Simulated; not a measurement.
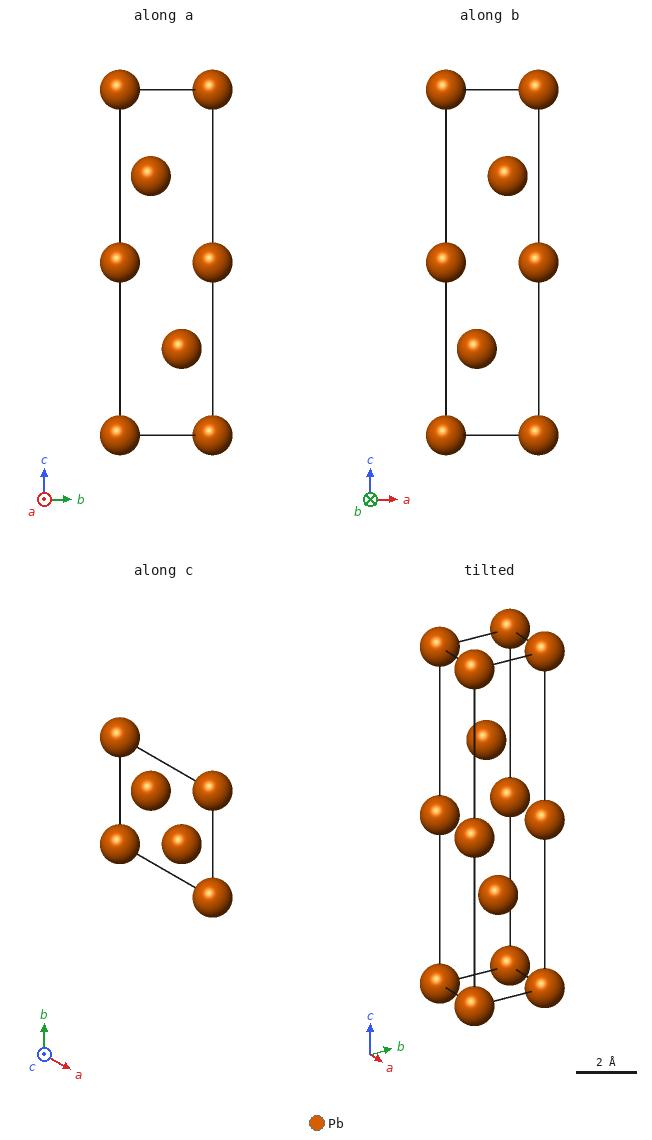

Spheres-only drawing of the structure, looking along the a axis, along the b axis, along the c axis and slightly off an axis. The conventional unit cell is drawn as a box.

Lattice parameters: a = 3.573 Å, b = 3.573 Å, c = 11.550 Å, α = 90.00°, β = 90.00°, γ = 120.00°.

From the views, write a table of Wyckoff sites.

Answer. Space group P6_3/mmc (No. 194).
```
atom  site       x       y       z
  Pb    2a  0.0000  0.0000  0.0000
  Pb    2c  0.3333  0.6667  0.2500
```

The cell started as a structure type filled with this element by a generator (whether the element takes this form wasn't checked). The structure drawn was relaxed with DFT, PBE, plane waves (420 eV) with PAW, scalar-relativistic.

The PBE relaxation behind this (4 atoms in its input) took 39 s of wall time on one thread of Intel Xeon Platinum 8259CL (Skylake/Cascade Lake). The host was shared, and the program was a development build.
